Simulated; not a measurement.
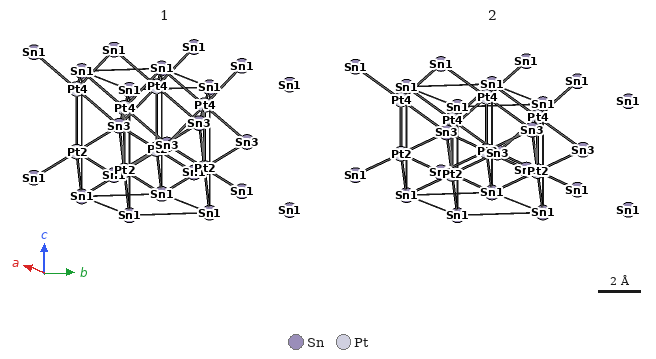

Two geometries of a crystal of SnPt (a generated structure, set up in P6_3/mmc), drawn at one scale. One is the start of a relaxation, the other its converged end. Style: ball-and-stick. Shown: the cell of the calculation, repeated 2 × 2 × 1 with one cell outlined, from a free direction.

Level of theory: DFT PBE, scalar-relativistic, plane waves, PAW. Set-up: plane-wave cutoff 420 eV; k-point mesh 12 × 12 × 6; occupations gaussian; smearing width 0.1 eV; no spin polarisation; cell and atoms relaxed; force threshold 0.01 eV/Å; at most 45 steps.

Which one is relaxed?

Structure 2 is the relaxed one. Case: stacking AB. Over 6 accepted moves (8 points after the start) the energy falls by 119 meV per atom. All forces vanish by symmetry, so only the cell relaxes. The pressure goes from −1.61 to 0.00 GPa. The SCF was repeated twice at an unchanged geometry on a basis and grid sized afresh for the cell, which shifted the energy by 0.5 meV per atom at most. The atoms keep their places relative to the cell (all moves are under 0.005 Å). The volume changes by −1.6 %, with a = b 3.921 → 4.184 Å (+6.7 %), c 6.377 → 5.513 Å (−13.6 %). Some distances before and after: Pt2–Pt4 3.189 → 2.756 Å, Pt2–Sn3 2.769 → 2.781 Å. Among the angles between lasting bonds that change: Pt2–Sn1–Pt4 70.3° → 59.4°, Pt2–Sn1–Pt2 90.1° → 97.6°, Pt2–Sn1–Pt4 131.7° → 128.5°. The space group stays P6_3/mmc (No. 194).

The PBE cell relaxation behind this (4 atoms in its input) took 2.4 min (wall time) on one thread of Arm Neoverse V1, with a peak memory of 0.49 GiB. Command: `dft run input.yaml --threads 1 --pin off --max-ram 2560MiB --backend cpu --events-out ev --progress --plain --runs-dir out`. The host was shared, so the time is rough. The program was a development build.
